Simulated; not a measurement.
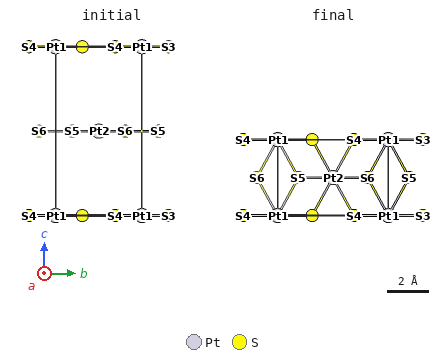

The structure of crystalline PtS$_{2}$ (a generated structure, set up in P4_2/mnm) (coarse preliminary run) before (left) and after (right) a relaxation, at one scale.

Style: ball-and-stick. Shown: the cell of the calculation, along the a axis.

Theory: DFT PBE, scalar-relativistic, plane waves, PAW. Set-up: plane-wave cutoff 420 eV; k-point mesh 4 × 4 × 2; occupations gaussian; smearing width 0.1 eV; no spin polarisation; cell and atoms relaxed; force threshold 0.04 eV/Å; at most 70 steps.

**What changed between the two?**

The largest moves relative to the cell, 0.026 Å, are those of S3, S4, S5 and S6. S6 goes along [1 1 0]. Pt stays in place. The drawn cell changes as follows: a = b 4.294 → 5.510 Å (+28.3 %), c 8.401 → 3.779 Å (−55.0 %); the volume changes by −25.9 %. Near-neighbour distances that change, for instance: Pt1–S5 4.358 → 2.391 Å, S3–S4 2.325 → 2.931 Å, Pt1–S3 1.874 → 2.431 Å. New near contacts form: Pt1–S5 (4.36 → 2.39 Å), Pt1–S6 (4.36 → 2.39 Å), Pt2–S3 (4.36 → 2.39 Å), Pt2–S4 (4.36 → 2.39 Å). The space group stays P4_2/mnm (No. 136). After 21 accepted moves (24 points after the start) the energy has fallen by 10.935 eV per cell of the calculation. Largest force component: 7.8 eV/Å at the start, 0.033 eV/Å at the end. The pressure goes from 31.20 to 0.15 GPa. The line search rejected the trial step at point 17 of the run, counted from 0. At 2 points the geometry stayed and the basis and grid were re-selected for the new cell (energy shift of 0.322 eV per cell of the calculation at most each time).

Limits of the set-up: the k-point mesh may be coarse for a cell with partly filled bands; without a dispersion correction the spacing of layers or molecules that only dispersion holds together is unreliable.

Timing: the PBE cell relaxation behind this (6 atoms in its input) needed 99 s of wall time on one thread of Arm Neoverse V2, with a peak memory of 0.4 GiB. Command: `dft run input.yaml --threads 1 --pin off --max-ram 2560MiB --backend cpu --events-out ev --progress --plain --runs-dir out`. The host was shared, and the program was a development build.
